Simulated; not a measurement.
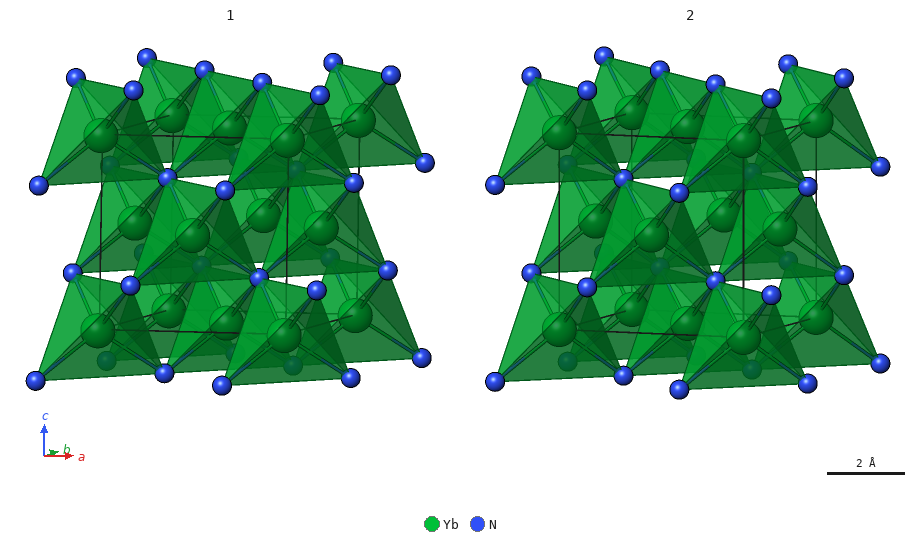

Two geometries of crystalline YbN (built on the zincblende type): one is the relaxed structure, the other was perturbed away from it. A polyhedral model of the conventional cell (4 times the calculation's cell), seen slightly off an axis. Lengths and directions refer to the drawn axes.

The calculation used an electronic-structure code, DFT PBE+U, scalar-relativistic, plane waves, PAW. Set-up: plane-wave cutoff 420 eV; k-point mesh 8 × 8 × 8; occupations gaussian; smearing width 0.05 eV; U Yb 6.0 eV; collinear spin.

Q: Which one is perturbed?

A: Structure 1 is the perturbed one. The cell is strained by +2.6 % roughly along [3 −1 2], −0.3 % along [0 3 1], −1.8 % along [2 1 −3] (volume +0.4 %) and atoms are displaced by 0.14 Å relative to the cell: N 0.14 Å along [2 −3 1], Yb 0.14 Å along [−2 3 −1]. No relaxation follows. Energy change: +184 meV per atom. The pressure goes from 0.0 to 4.9 GPa. The principal stresses (compression positive) are 15.7 GPa roughly along [2 −1 −3], 5.6 GPa roughly along [1 2 0], −6.7 GPa along [2 −1 2]. The largest forces, 2.3 eV/Å, act on Yb and N; on the N atom it points along [−1 2 0]. The forces mostly point back along the displacements (cosine −0.92). The absolute magnetisation stays at 1.02 μB per cell. Near-neighbour distances before and after: N–Yb 2.235 → 2.070 to 2.550 Å. The space group (tolerance 0.01 Å) goes from F-43m (No. 216) to P1 (No. 1).

Timing: of two timed runs behind this (PBE+U single point; inputs of 2 atoms), the shorter needed 7.7 s of wall time and the longer 2.5 min, on 2 threads of Arm Neoverse V2. Launch command: `dft run input.yaml --threads 2 --pin off --max-ram 2662MiB --backend cpu --events-out ev --progress --plain --runs-dir out`. The hosts were shared, and the program was a development build.
